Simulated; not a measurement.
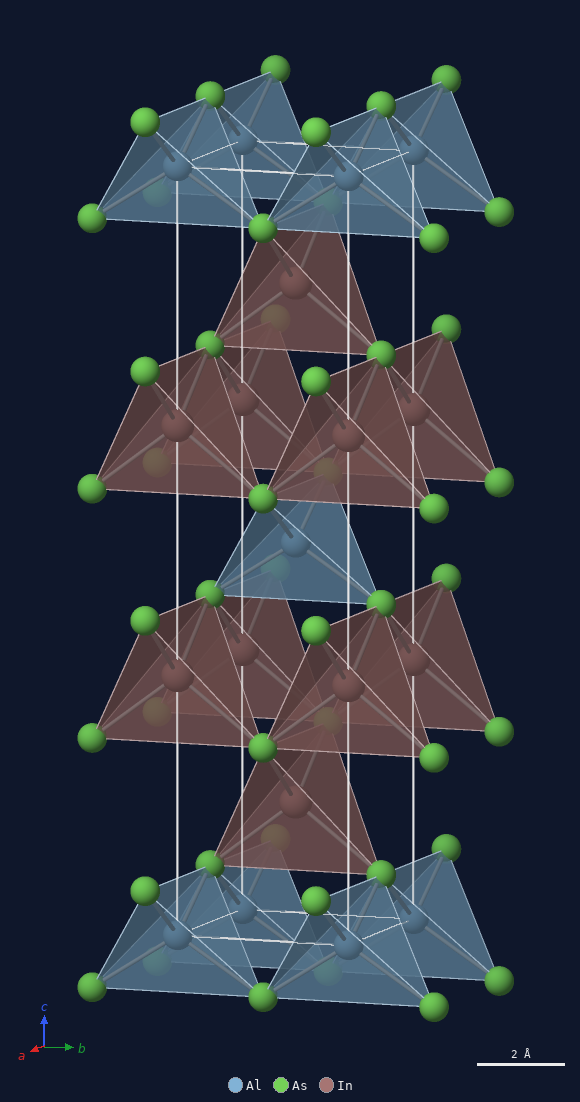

View slightly off an axis, drawn as a polyhedral model. The edges of the conventional unit cell are marked. A few atoms beyond the faces are included.

AlIn2As3, space group I-4m2 (No. 119), a = 4.210 Å, b = 4.210 Å, c = 17.912 Å, α = 90.00°, β = 90.00°, γ = 90.00°. The starting point was a structure type filled with these elements by a generator (whether the compound takes this form wasn't checked). Earlier steps of the study may have refined or changed the cell and positions. A calculation with the program used it as input.

This one geometry was computed with an electronic-structure code (DFT, plane waves, PAW) at five levels of theory: PBE, r2SCAN, PBE with spin-orbit coupling, PBE0 and HSE06. It was relaxed beforehand with r2SCAN.

Which level gives the highest pressure at this volume, and what does that say about its equilibrium volume?

Highest: PBE (2.0 GPa) and PBE with spin-orbit coupling (1.9 GPa), which points to the largest equilibrium volume. Lowest, with the smallest volume: r2SCAN (0.0 GPa), PBE0 (-0.1 GPa) and HSE06 (0.0 GPa). Levels within 0.5 GPa of each other can't be told apart.

How does the band gap change with the level of theory?

PBE with spin-orbit coupling: a gap of 0.20 eV, direct; PBE: a gap of 0.30 eV, direct; r2SCAN: a gap of 0.78 eV, direct; HSE06: a gap of 1.05 eV, direct; PBE0: a gap of 1.60 eV, direct.

Collect the results in a table.

| level | cutoff (eV) | k-mesh of the run's cell | gap (eV) | pressure (GPa) |
| --- | --- | --- | --- | --- |
| PBE | 420 | 8×8×8 | 0.30 | 2.0 |
| r2SCAN | 500 | 8×8×8 | 0.78 | 0.0 |
| PBE with spin-orbit coupling | 420 | 8×8×8 | 0.20 | 1.9 |
| PBE0 | 420 | 6×6×6 | 1.60 | -0.1 |
| HSE06 | 420 | 6×6×6 | 1.05 | 0.0 |

Gaps are taken on the k-mesh, the band path or extra points of each run.

Run times: 5 timed runs behind this (inputs of 6 atoms) took 13 s to 3.1 min of wall time each (median 44 s), on 2 threads of AMD EPYC 7R13 (Zen 3), plus one NVIDIA H100 GPU for 3 of the runs. For example: PBE band structure, 23 s on 2 threads; r2SCAN single point, 44 s on 2 threads; PBE0 single point, 2.8 min on one NVIDIA H100 GPU, with 2 threads; HSE06 single point, 3.1 min on one NVIDIA H100 GPU, with 2 threads. The times give a sense of scale, and aren't a controlled comparison. The hosts were shared, and the program was a development build.
